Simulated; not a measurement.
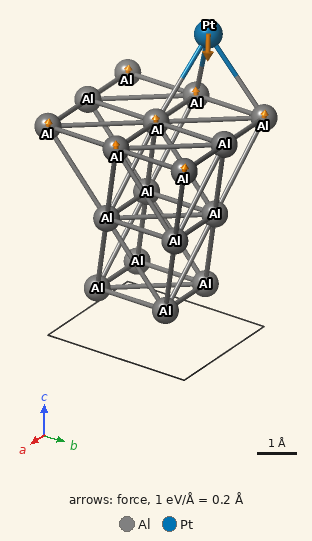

Starting geometry of a slab of composition Al₁₂Pt with the computed forces as orange arrows. A ball-and-stick model of the cell of the calculation, outlined in the plane, without the vacuum, seen slightly off an axis.

It is Pt on Al(111), set down by a guess. The run was meant to prepare an end point of a later path (adatom hop) calculation, from a guessed geometry; whether the relaxed structure still is that end point isn't judged here. 4 atoms are held fixed.

All numbers below come from DFT PBEsol, scalar-relativistic, plane waves, PAW. Set-up: plane-wave cutoff 420 eV; k-point mesh 3 × 3 × 1; occupations fermi dirac; smearing width 0.05 eV; no spin polarisation; atoms relaxed in a fixed cell; force threshold 0.03 eV/Å; at most 60 steps.

Q: What follows when this structure is relaxed?

A: It isn't relaxed: the largest force vector, on the Pt atom, is 3.75 eV/Å. The final displacements follow the starting forces only in part (cosine between the two patterns 0.78). The energy falls by 1.222 eV per cell of the calculation in 5 geometry steps. Largest force component left free by the constraints: 3.7 eV/Å at the start, 0.0047 eV/Å at the end. The largest move is that of the Pt atom, 0.59 Å at 9° to the normal (−c side). By element the largest moves are Pt 0.59 Å, Al 0.13 Å. The cell stays as it was. Among the contacts that change: Al–Pt 2.727 → 2.361 Å, Al–Pt 2.639 → 2.360 Å, Al–Al 2.864 → 2.648 Å, Al–Al 2.864 → 3.078 Å. Among the angles between lasting bonds that change: Al–Pt–Al 64.5° → 81.4°, Al–Pt–Al 64.6° → 81.4°, Al–Pt–Al 65.8° → 81.5°. The run took 46 s on 1 thread of Arm Neoverse V1, on a shared host, peak memory 0.54 GiB.

Limits of the set-up: the periodic images lie only 5.7 Å apart, so the values are limited by the cell's size.
